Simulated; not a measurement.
System: Li$_{3}$P, space group Fm-3m (No. 225), 4 atoms in the primitive cell, relaxed with r2SCAN; cubic a = 5.931 Å. Starting point: PBE, built-in PAW set, no spin polarisation, no spin-orbit coupling, 4×4×4 k mesh, 420 eV cutoff, fixed occupations. Many-body step: G0W0 with empty bands 84, screening cutoff 80 eV and frequency treatment contour deformation.

In PBE the smallest gap over these k points is 1.50 eV, with direct gaps of 3.28 eV at Γ, 3.59 eV at L and 3.64 eV at X.

Q: What does G0W0 give?

A: Over the k points that were corrected, the smallest gap goes from 1.50 eV in PBE (Γ to X) to 2.19 eV in G0W0 (Γ to X), a change of +0.69 eV (+46 %). Counted from the valence top, the lowest empty level moves by +0.85 eV at Γ, +0.78 eV at L and +0.69 eV at X; over the 6 points that were corrected the shifts run from +0.69 to +0.85 eV: a spread of 0.16 eV on a mean of 0.79 eV, so one scissor shift describes this level only roughly. The top filled level also moves against the valence top, by −0.12 eV at X. Down to 2.8 eV under the top, the filled levels drop by about 0.06 eV more for each eV of depth, so the valence band is stretched by about 6 %.

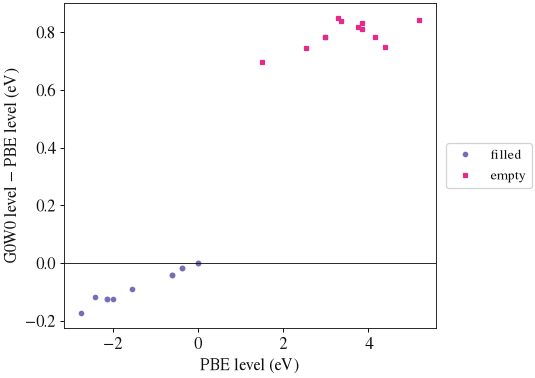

Change of each level from PBE to G0W0 against its PBE energy, both sets counted from their own valence top.

| k point | PBE direct gap (eV) | G0W0 direct gap (eV) |
| --- | --- | --- |
| Γ | 3.28 | 4.13 |
| L | 3.59 | 4.41 |
| X | 3.64 | 4.46 |

The k mesh is coarse (spacing up to 0.46 Å⁻¹), so the values aren't converged. The cell was built by a generator and needn't be a form met in nature. Bands, cutoffs and mesh are finite, so these values aren't at the basis limit.

Time and hardware: the run behind this (4 atoms in its input) needed 20 s (wall time) on 2 threads (processor not recorded). Command: `dft run input.yaml --threads 2 --pin off --max-ram 3686MiB --backend cpu --events-out ev --progress --plain --runs-dir out`. The program was a development build.
